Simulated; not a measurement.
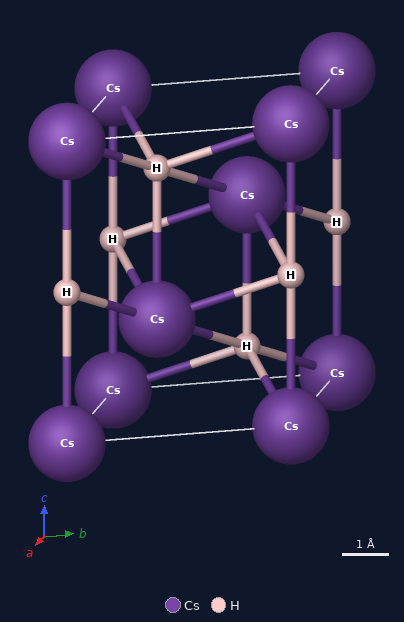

Fig. 1: The structure (ball-and-stick view of the cell 3 times as large as that of the calculation, set on its symmetry axes, seen slightly off an axis). Near neighbours in the crystal (not all of them lie inside the picture): Cs has 8 H at 3.22 to 3.43 Å; H has 8 Cs at 3.22 to 3.43 Å.

# Run report: CsH, band-structure calculation

The run: band-structure calculation of CsH (R-3m, 2 atoms in the cell). Method and program: DFT, r2SCAN, plane waves, PAW, no spin polarisation.

The structure was built on a prototype by a generator. The geometry comes from this level: r2SCAN (a point of a series of strains). It belongs to a series of runs on one base structure; here: epitaxial_111 strain -3.2%.

### Log
```
scf.n_extra_bands = 4 over 5 filled bands (N_el = 10.0): the run solves 9 bands
Engine: dft, x86_64-unknown-linux-gnu
Pseudopotentials: kind: paw
Pseudopotential: Cs, paw, valence charge 9, recommended cutoff 500 eV (meta_gga), Cs.paw
Pseudopotential: H, paw, valence charge 1, recommended cutoff 500 eV (meta_gga), H.paw
Functional definition: r2SCAN
  parameter k0 = 0.174
  parameter k1 = 0.065
  parameter a1 = 4.9479
  exchange = r2scan_x(k0 = k0, k1 = k1, a1 = a1)
  correlation = r2scan_c
Crystal: 2 atoms, lattice volume = 53.871 Å³
Basis set: ecut = 500 eV, 1359 PW (Γ), exchange–correlation on 120×120×120 points (64 copies of the dense FFT grid, shifted against one another)
Bands: 9, of which v1, the nominal top of the filled ones, is band 5 counted from 1 (4 counted from 0)
Symmetry: 12 space group operations
Space group: R-3m (ITA 166), of the structure as read, at distance tolerance 3.8e-5 Å
k-points: 32 of 216
Non-local potential: Cs, projectors of the file, l = 0: 3, l = 1: 2, l = 2: 2, l = 3: 2
Non-local potential: H, projectors of the file, l = 0: 2, l = 1: 1
PAW form: soft (Blöchl's): semilocal exchange-correlation on the pseudo side does not see the compensation charge
PAW frozen core: Cs, regenerated for the run's functional (the file was generated under x = pbe(κ = 0.804, μ = 0.2195149727645171), c = pbe(β = 0.06672455060314922))
PAW one-centre angular grid: Cs, 302 points (default); XC on 160 Gauss nodes
PAW one-centre angular grid: H, 302 points (default); XC on 160 Gauss nodes
Initial density: superposition of atomic densities (neutral atoms: chi_scale 0, normalization atom), corrected by the library's trained network
Initial wavefunctions: pseudopotential atomic-orbital guess
Functional: x = r2scan, c = r2scan; τ floored in thin density (d = 2e-4 eV/Å³)
SCF iter   1: F=—  HF=-5702.342087 eV  |F-HF|=—  |Δ(HF+E_count)|=         —  Δρ=3.68e-3  dr2=7.22e-3  dr2_τ=7.23e-4  ethr=1.77e-3  ⟨swp⟩=5.1  Hψ=1919  notcnv=0  defer=56
preconditioner: auto → none  [insulator: Δε(μ)=2.941 eV  Ē_g=12.583 eV  n_scr=6 (ndim 8)  ℏωp=14.3 eV  f_vac=0.000  ε∞_Penn≈2.3]
SCF iter   2: F=—  HF=-5702.352969 eV  |F-HF|=—  |Δ(HF+E_count)|=   1.09e-2  Δρ=1.35e-3  dr2=7.30e-4  dr2_τ=5.28e-5  ethr=7.22e-5  ⟨swp⟩=2.4  Hψ=756  notcnv=0  defer=63
SCF iter   3: F=—  HF=-5702.353107 eV  |F-HF|=—  |Δ(HF+E_count)|=   1.38e-4  Δρ=3.01e-4  dr2=3.78e-5  dr2_τ=5.90e-6  ethr=7.30e-6  ⟨swp⟩=2.1  Hψ=486  notcnv=0  defer=63
SCF iter   4: F=—  HF=-5702.353123 eV  |F-HF|=—  |Δ(HF+E_count)|=   1.64e-5  Δρ=6.32e-5  dr2=1.60e-6  dr2_τ=7.92e-8  ethr=3.78e-7  ⟨swp⟩=2.8  Hψ=448  notcnv=0  defer=51
iter 5 did not close the SCF: its close was put off for the readings that it lacked (scf_convergence_deferred on its scf_iter line)
SCF iter   5: F=-5702.353125 eV  HF=-5702.353125 eV  |F-HF|=1.84e-8  |Δ(HF+E_count)|=   1.49e-6  Δρ=7.68e-6  dr2=1.63e-8  dr2_τ=2.22e-9  ethr=1.60e-8  ⟨swp⟩=2.0  Hψ=427  notcnv=0  defer=58
SCF iter   6: F=-5702.353125 eV  HF=-5702.353125 eV  |F-HF|=1.60e-10  |Δ(HF+E_count)|=   1.99e-8  Δρ=9.42e-7  dr2=4.09e-10  dr2_τ=4.18e-11  ethr=1.63e-10  ⟨swp⟩=10.0  Hψ=2594  notcnv=0
SCF 1 converged in 6 iterations: F = -5702.353125 eV  dr2 = 4.09e-10
  greatest PAW one-centre occupation: 0.913 electrons in one spin orbital (limit 2), on the Cs atom at site 0 (counted from 0), in its partial waves of l = 0
NSCF: frozen V_eff on 4 k-points
SCF converged after 6 iterations
Free energy (F): -5702.353125 eV
Harris-Foulkes:  -5702.353125 eV  (|F-HF|=1.60e-10)
Internal energy: -5702.353125 eV  (E = F + TS)
E sigma→0 (E₀):  -5702.353125 eV
Fermi energy:    4.397333 eV
--- Per-component energies (eV) ---
  E_band       = -53.859576
  E_kinetic    = 156.012952
  E_local      = -227.564725  (includes V_loc(G=0)·N_el)
  E_nonlocal   = 30.511977
  E_hartree    = 75.617756
  E_xc         = -172.188778
  E_vxc        = -150.763673  (∫ρ·V_xc dr)
  E_paw        = -5093.690878  (= ΣΔE_a)
  E_vpaw       = -20.266694  (= ΣTr[D̂ρ^β])
  E_aug_tail   = -0.000392  (compensation charges beyond the density's cutoff)
  E_vtau       = 6.975279  (kinetic-family band-sum trace: ∫τ·v_τ [+ j·A + Jᵃ·Aᵃ] dr)
  E_ewald      = -471.100916
  E_core_change = 0.049879  (= ΣΔE_core)
  E_smearing   = -0.000000  (= −TS)
  E_closure    = 0.000000  (closes the sum)
  Σ components = -5702.353125   (vs F -5702.353125, Δ=0.00e0)
--- Forces (eV/Å), atoms counted from 1 ---
  atom   1  Cs    -0.00000000     0.00000000     0.00000000
  atom   2  H      0.00000000    -0.00000000    -0.00000000
  max |Σ_I F_I| component: 7.56e-31 eV/Å
--- Stress (GPa, compression-positive) ---
        0.520155      -0.236637      -0.236637
       -0.236637       0.520155      -0.236637
       -0.236637      -0.236637       0.520155
  P = ⅓ Tr σ = 0.5202 GPa (5.202 kbar)
--- Band table (eV; the first three rows and the last of 32) ---
  k-point 0: bands = ["-18.0116", "-3.6675", "-3.6675", "-3.6327", "2.5102", "8.2640", "8.2640", "12.5392", "14.5638"]
  k-point 1: bands = ["-17.9675", "-4.1372", "-3.6266", "-3.6049", "2.9199", "8.4284", "8.7596", "11.8463", "12.8998"]
  k-point 2: bands = ["-17.8766", "-4.9445", "-3.5427", "-3.5253", "3.7303", "8.3613", "8.8097", "11.5544", "11.7367"]
  k-point 31: bands = ["-17.4932", "-4.8367", "-4.6450", "-4.6450", "4.3973", "7.2952", "7.7200", "7.7200", "16.3989"]
```

### File v_z.tsv
```
# z_ang	v_es[eV]	v_tot[eV]
# format = dft-planar-average/11
# xc	r2scan
# density_cutoff_ev	2000
# datasets	Cs=:simpson_from_first_knot:soft:shift=0	H=:simpson_from_first_knot:soft
# lattice	3.778765720	0.088076004	0.088076004
# lattice	0.088076004	3.778765720	0.088076004
# lattice	0.088076004	0.088076004	3.778765720
# sites	2
# site	55	0.000000000	0.000000000	0.000000000
# site	1	1.977458864	1.977458864	1.977458864
0.000000	-1.640773e0	-1.244733e1
0.126027	-1.541081e0	-1.230901e1
0.252055	-1.244085e0	-1.183936e1
0.378082	-7.396979e-1	-1.095496e1
0.504109	-1.042290e-2	-9.734675e0
0.630136	9.756344e-1	-8.240437e0
0.756164	2.217100e0	-6.518369e0
0.882191	3.637724e0	-4.628420e0
1.008218	5.034425e0	-2.763415e0
1.134245	6.167623e0	-1.226015e0
1.260273	6.911372e0	-1.431894e-1
1.386300	7.367213e0	5.919950e-1
1.512327	7.515945e0	8.990665e-1
1.638354	7.296590e0	4.692897e-1
1.764382	6.979814e0	-9.081278e-2
1.890409	6.814061e0	-2.591864e-1
2.016436	6.979814e0	-9.081278e-2
2.142464	7.296590e0	4.692897e-1
2.268491	7.515945e0	8.990665e-1
2.394518	7.367213e0	5.919950e-1
2.520545	6.911372e0	-1.431894e-1
2.646573	6.167623e0	-1.226015e0
2.772600	5.034425e0	-2.763415e0
2.898627	3.637724e0	-4.628420e0
3.024654	2.217100e0	-6.518369e0
3.150682	9.756344e-1	-8.240437e0
3.276709	-1.042290e-2	-9.734675e0
3.402736	-7.396979e-1	-1.095496e1
3.528764	-1.244085e0	-1.183936e1
3.654791	-1.541081e0	-1.230901e1
```

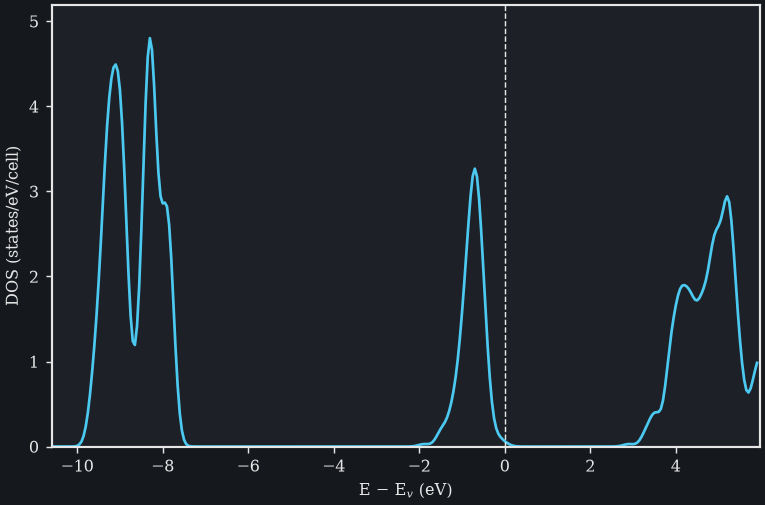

Fig. 2: Density of states (the curve is built from the levels of the k mesh with Gaussians 0.3 eV wide, which also blur the band edges), with energies from the valence-band top. There is a gap of 2.90 eV on the k-point mesh. Small ripples come from the finite k-point mesh.

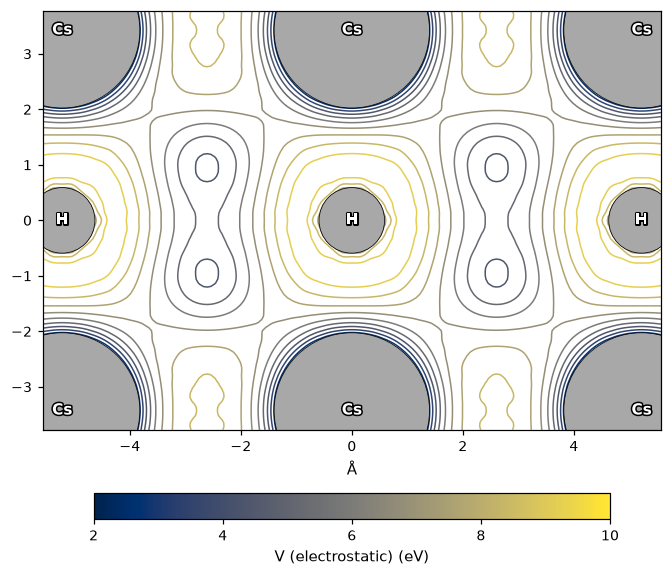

Fig. 3: Electrostatic potential (local pseudopotential plus Hartree) felt by an electron on the (100) plane of the conventional cell. Grey discs, where drawn, cover atomic cores. The plane passes through Cs and H nuclei. Outside the cores the potential energy rises away from the atoms and is highest about 1.0 Å from the nearest atoms; outside the discs it spans about 7 eV, and its zero is arbitrary. In a PAW calculation such maps are meaningful between the atoms, not at the nuclei.

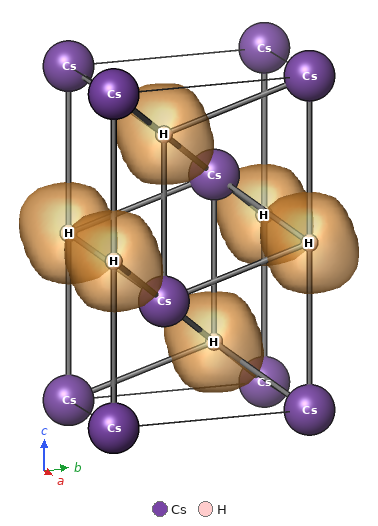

Fig. 4: Isosurface of the ELF at 0.9 (orange), seen slightly off an axis. Only the valence region is drawn (cores and ρ < 0.01 e/Å³ removed). Sticks mark near contacts. The outline is the cell set on symmetry axes. Values along some short contacts: Cs–H (3.22 Å): the ELF climbs to about 1 towards the hydrogen, as it does in any bond to H. Cs–H (3.43 Å): the ELF climbs to about 1 towards the hydrogen.

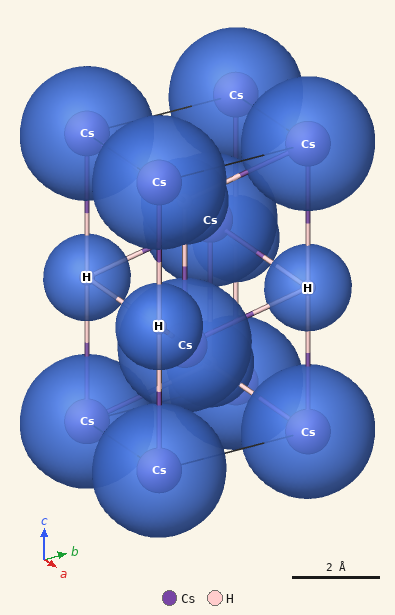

Fig. 5: Isosurface of the valence pseudo-density at 0.1 e/Å³ (blue), seen slightly off an axis. Sticks mark near contacts. The outline is the cell set on symmetry axes. At this value the density breaks into separate islands; it holds about 85 % of the electrons treated as valence (semicore included). It is pinched off along the Cs–H (3.22 Å) and Cs–H (3.43 Å) contacts. On the grid the lowest density along these lines, outside the cores, is 0.06 e/Å³ (Cs–H, 3.22 Å) and 0.05 e/Å³ (Cs–H, 3.43 Å).

The run was set up as follows.

### Input file
```yaml
crystal:
  lattice:
    - [3.7787657201, 0.0880760037, 0.0880760037]
    - [0.0880760037, 3.7787657201, 0.0880760037]
    - [0.0880760037, 0.0880760037, 3.7787657201]
  atoms:
    - { symbol: Cs, position: [0.0, 0.0, 0.0] }
    - { symbol: H, position: [0.5, 0.5, 0.5] }
kpoints:
  mp_grid: { grid: [6, 6, 6] }
  band_path:
    path: [[0.0, 0.0, 0.0], [0.0, 0.5, 0.0], [0.5, 0.5, 0.0], [0.5, 0.5, 0.5]]
    npoints: 1
hamiltonian:
  xc: r2scan
scf:
  occupations: { method: fixed }
  n_extra_bands: 4
output:
  forces: true
  stress: true
  eigenvalues: true
  write_density: true
  write_potential: true
  elf: true
  volumetric_format: npy
```

Command:
```bash
dft run input.yaml --threads 4 --pin off --max-ram 3686MiB --backend cpu --events-out ev --progress --plain --runs-dir out
```

### Summary

| quantity | value |
| --- | --- |
| outcome | converged |
| space group (tolerance 0.01 Å) | R-3m (166) |
| electrons treated | 10 |
| free energy | −5702.3531 eV |
| Fermi energy | 4.397 eV |
| gap on the k-point mesh | 2.90 eV |
| pressure | 0.52 GPa |
| largest force (length of the vector) | under 0.001 eV/Å |
| hardware | 4 threads of an x86-64 CPU, shared host |
| wall time | 3.3 s (CPU time 8.2 s) |
| peak memory | 0.46 GiB |
